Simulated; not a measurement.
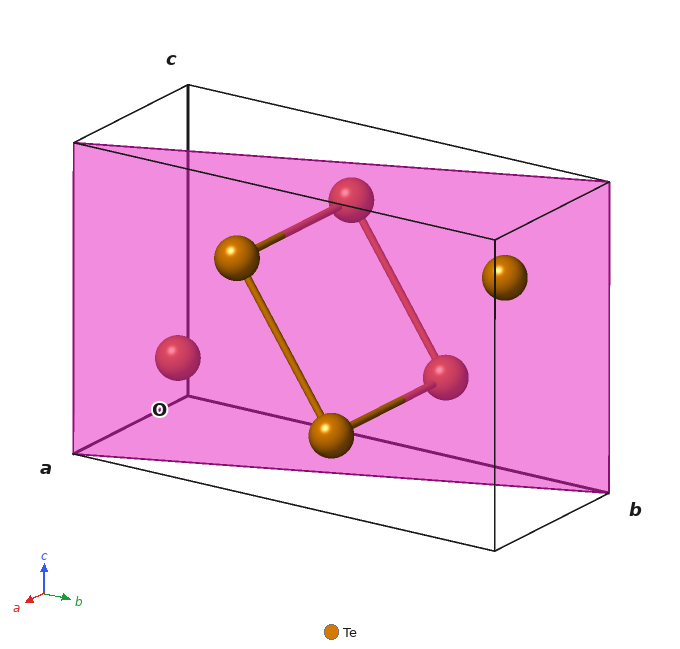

For Te, the input geometry of an electronic-structure calculation (not necessarily at equilibrium); the starting structure was generated, so it need not be a known form of this composition: every member of one family of equally spaced planes, hx + ky + lz = a whole number, that cuts the unit cell is shaded (one member passes through the origin O, touching the cell only at an edge or corner). Geometry calculated from the standardised cell; symmetry tolerance 0.002 Å.

a = 3.067 Å, b = 7.618 Å, c = 4.962 Å, α = 90.00°, β = 90.11°, γ = 90.00°.

**What are the Miller indices?**

(1 1 0); the opposite sign names the same planes. The member next to the origin meets the axes a at 1, b at 1, c never.

**What is the spacing?**

d = 2.845 Å.

**Which atoms of the cell lie in these planes (within 0.03 Å)?**

No atom.

The run behind this (2 atoms in its input) took 23 s (wall time) on 2 threads (processor not recorded). The program was a development build.
